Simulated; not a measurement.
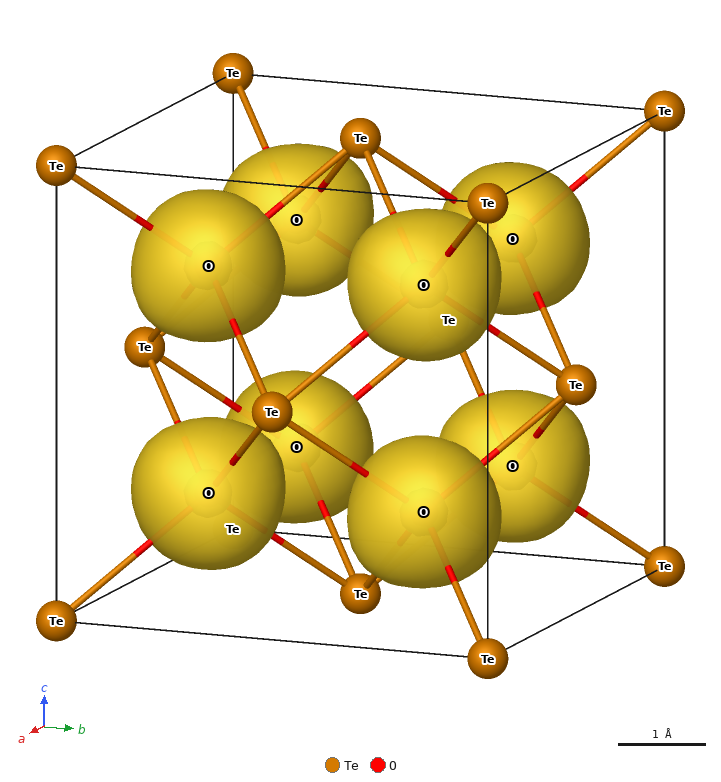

Figure. TeO2. Isosurface of the ELF at 0.6 (yellow), seen slightly off an axis. Core shells and regions of very low density are left out. Sticks mark near contacts.

Space group Fm-3m; started from the fluorite prototype, which need not be the ambient phase.

All numbers below come from an electronic-structure code, DFT PBE, scalar-relativistic, plane waves, PAW.

Core electrons are frozen (PAW), and the valence fields are smoothed inside the atomic spheres.

> Where are the electrons localised?

The ELF exceeds this value in eight regions wrapped around O (the valence shell of each), counted in one cell of 12 atoms. Any copies at cell faces, edges or corners count once. Along the contacts the grid gives the following. Te–O (2.33 Å): the ELF peaks at about 0.85 in the valence shell of O, 0.6 Å from its nucleus, and drops to about 0.35 between the two atoms.

The PBE single point behind this (3 atoms in its input) took 14 s (wall time) on 2 threads of Arm Neoverse V1, with a peak memory of 0.32 GiB. The host was shared, and the program was a development build.
